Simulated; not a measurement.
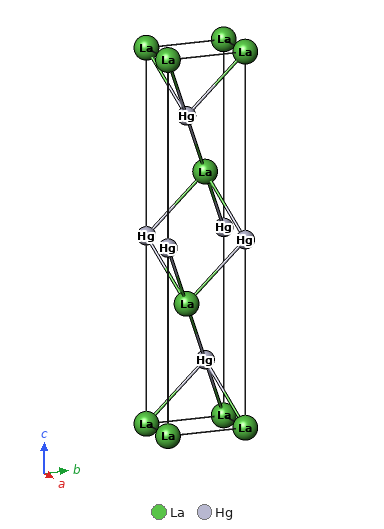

An orthographic ball-and-stick view of the structure, slightly off an axis. The conventional unit cell is outlined; an atom on or near a face, edge or corner is repeated at each equivalent position. Cell: a = 3.96 Å, b = 3.96 Å, c = 14.43 Å, α = 90.00°, β = 90.00°, γ = 120.00°.

Starting structure: a random cell made by a generator, so it need not be a real form of the compound. Earlier steps of the study, as a rule a relaxation of our own, may have changed the cell and positions, so they can lie some per cent off the listed ones. It was run through an electronic-structure code as a DFT input.

### What can be read from this drawing?

The formula is LaHg. Its lattice is rhombohedral (trigonal R), its space group R-3m (No. 166). With Z = 3, the cell contains 3 La, 3 Hg. La is coordinated by six Hg at about 3.3 Å. The coordination shell of Hg holds six La at about 3.3 Å. The bonds build a three-dimensional framework.

All computed values are from DFT PBE, scalar-relativistic, plane waves, PAW. Settings: a kinetic-energy cutoff of 420 eV, k-points about 0.10 Å⁻¹ apart, Gaussian smearing of 0.1 eV, no spin polarisation.

### Does it come out as a metal, or with a gap?

No gap: in this calculation bands cross the Fermi level.

### Predict the Bader charges.

La +1.11 e; Hg -1.11 e.

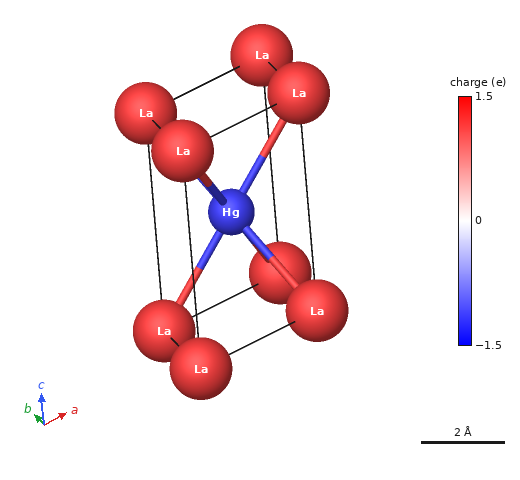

The atoms coloured by those charges. The run's cell of 2 atoms is drawn in a reduced setting, so axes and origin can differ from the first picture.

### Is the structure relaxed at this level of theory?

Yes. All forces vanish to within 0.01 eV/Å. The pressure is 0.0 GPa, close to zero.

Time and hardware: the PBE single point behind this (2 atoms in its input) needed 1.9 min of wall time on one thread of Intel Xeon at 2.7 GHz, with a peak memory of 1.2 GiB. Command: `dft run input.yaml --threads 1 --pin off --max-ram 2560MiB --backend cpu --events-out ev --progress --plain --runs-dir out`. The host was shared, so the time is rough. The program was a development build.
